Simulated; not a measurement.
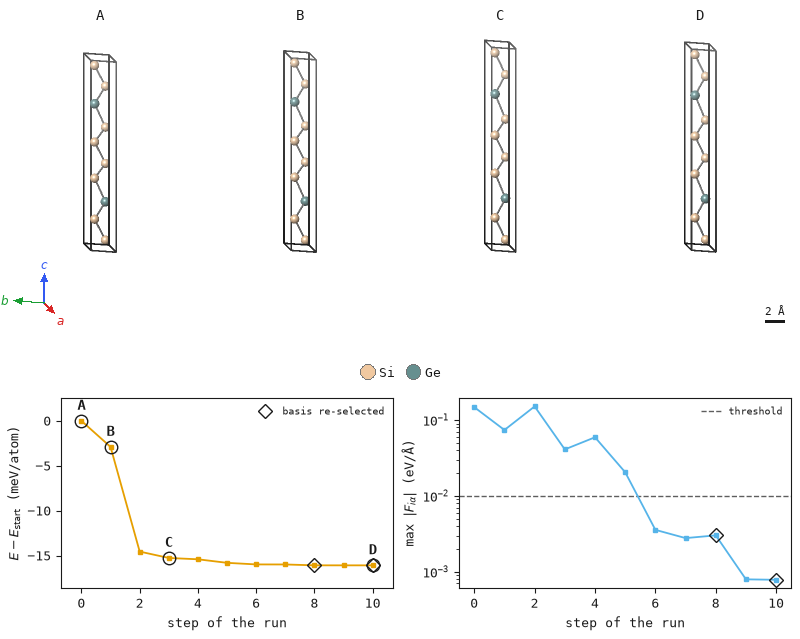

Frames of a relaxation of crystalline Si$_{4}$Ge (a generated structure, set up in P6_3/mmc), marked on the history of the run. The picture is a ball-and-stick view of the cell of the calculation, seen from a free direction.

The calculation used DFT PBE, scalar-relativistic, plane waves, PAW.

The input:
```yaml
crystal:
  lattice:
    - [2.8655244872, 0.0, 0.0]
    - [-1.4327622436, 2.4816170011, 0.0]
    - [0.0, 0.0, 21.9138439429]
  atoms:
    - { symbol: Si, position: [0.3333333333, 0.6666666667, 0.9515629818] }
    - { symbol: Si, position: [0.3333333333, 0.6666666667, 0.1421683556] }
    - { symbol: Si, position: [0.3333333333, 0.6666666667, 0.3578316444] }
    - { symbol: Si, position: [0.3333333333, 0.6666666667, 0.5484370182] }
    - { symbol: Si, position: [0.6666666667, 0.3333333333, 0.0484370182] }
    - { symbol: Si, position: [0.6666666667, 0.3333333333, 0.4515629818] }
    - { symbol: Si, position: [0.6666666667, 0.3333333333, 0.6421683556] }
    - { symbol: Si, position: [0.6666666667, 0.3333333333, 0.8578316444] }
    - { symbol: Ge, position: [0.3333333333, 0.6666666667, 0.75] }
    - { symbol: Ge, position: [0.6666666667, 0.3333333333, 0.25] }
basis:
  ecutwfc: 420
kpoints:
  mp_grid: { grid: [18, 18, 2] }
hamiltonian:
  xc: pbe
scf:
  occupations: { method: gaussian, width: 0.1 }
output:
  forces: true
  stress: true
  eigenvalues: true
  write_density: true
  write_potential: true
  elf: true
  volumetric_format: npy
relax:
  adjacent_minimum: "off"
  f_tol: 0.01
  max_steps: 80
  cell: { stress_tol: 0.05 }
```

Run as
```bash
dft run input.yaml --threads 1 --pin off --max-ram 2560MiB --backend cpu --events-out ev --progress --plain --runs-dir out
```

**Describe the path.**

The largest moves relative to the cell, 0.022 Å, are those of Si2, Si3, Si7 and Si8. Si8 goes along +c. Ge stays in place. Cell: a = b 2.866 → 2.782 Å (−2.9 %), c 21.914 → 23.196 Å (+5.9 %). Volume −0.2 %. Among the contacts that change: Si2–Ge10 2.885 → 2.991 Å, Si1–Si1 2.866 → 2.782 Å, Ge10–Ge10 2.866 → 2.782 Å, Si1–Si8 2.637 → 2.701 Å. Bond angles that change, for instance: Si3–Si6–Si4 103.2° → 107.5°, Si6–Si3–Si6 65.8° → 62.0°, Si4–Si6–Si4 64.3° → 61.3°. The space group stays P6_3/mmc (No. 194). Over 8 accepted moves (10 points after the start) the energy falls by 16.1 meV per atom. Largest force component: 0.15 eV/Å at the start, 0.00078 eV/Å at the end. Pressure: 0.06 GPa at the start and 0.00 GPa at the end. At 2 points the geometry stayed and the basis and grid were re-selected for the new cell (energy shift of 0.1 meV per atom at most each time). Energy changes below include the shifts from bases selected anew. From step 0 to 1: Si atoms move most (0.02 Å), energy −2.9 meV per atom. From step 1 to 3: Si atoms move most (0.02 Å), energy −12.4 meV per atom. From step 3 to 10: Si atoms move most (0.02 Å), volume −0.3 %, energy −0.8 meV per atom.

```tsv
step	E − E(0), meV/atom	largest force component, eV/Å	pressure, GPa	volume, Å³/atom	note
0	0.00	0.1480	0.06	15.583	
1	-2.90	0.0739	0.04	15.591	
2	-14.55	0.1513	-0.16	15.620	
3	-15.26	0.0410	-0.14	15.592	
4	-15.40	0.0593	-0.04	15.538	
5	-15.80	0.0205	-0.04	15.550	
6	-15.97	0.0036	0.01	15.542	
7	-15.98	0.0028	-0.01	15.546	
8	-16.08	0.0030	0.00	15.546	same geometry, new basis
9	-16.08	0.0008	0.00	15.546	
10	-16.08	0.0008	0.00	15.546	same geometry, new basis
```

Time and hardware: the PBE cell relaxation behind this (10 atoms in its input) took 6.6 min (wall time) on one thread of Arm Neoverse V1, with a peak memory of 0.62 GiB. The host was shared, so the time is rough. The program was a development build.
